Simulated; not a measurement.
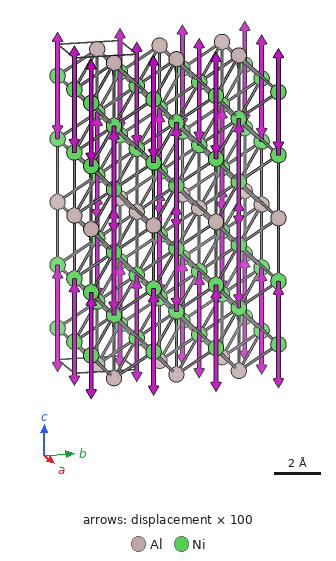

This is a relaxation of a crystal of AlNi4 (a generated structure, set up in I4/mmm) (coarse preliminary run). The starting structure is drawn; purple arrows show the displacements (the part carried along by the change of the cell is left out), 100 times their true length.

A ball-and-stick model of the conventional cell (2 times the calculation's cell), repeated 2 × 3 × 1 with one cell outlined, seen slightly off an axis. Lengths and directions refer to the drawn axes.

Method: DFT PBE, scalar-relativistic, plane waves, PAW. Set-up: plane-wave cutoff 420 eV; k-point mesh 8 × 8 × 8; occupations gaussian; smearing width 0.1 eV; collinear spin; cell and atoms relaxed; force threshold 0.04 eV/Å; at most 70 steps.

Q: Which element moves most?

A: Nickel: up to 0.048 Å, against 0.000 Å for aluminium.

Q: What did the optimiser do to the structure, and how much energy did it gain?

A: The largest moves relative to the cell, 0.048 Å, are those of Ni atoms. Al stays in place. The drawn cell changes as follows: a = b 2.816 → 2.899 Å (+2.9 %), c 14.079 → 13.508 Å (−4.1 %); the volume changes by +1.7 %. Among the contacts that change: Ni–Ni 2.816 → 2.627 Å, Al–Ni 2.816 → 2.749 Å, Ni–Ni 2.439 → 2.403 Å, Al–Ni 2.439 → 2.470 Å. The space group stays I4/mmm (No. 139). Over 4 accepted moves (6 points after the start) the energy falls by 9.4 meV per atom. The largest force component goes from 0.44 to 0.038 eV/Å. Pressure: 2.93 GPa at the start and −0.03 GPa at the end. The line search rejected the trial step at point 4 of the run, counted from 0. The SCF was repeated once at an unchanged geometry on a basis and grid sized afresh for the cell, which shifted the energy by 0.1 meV per atom at most. The program noted that the starting moments weren't kept. The run may lie on a higher electronic state than the lowest, so the end point isn't shown to be the ground-state structure. The run took 3.1 min on 4 threads of Intel(R) Xeon(R) Processor @ 2.70GHz (shared host), peak memory 0.58 GiB.
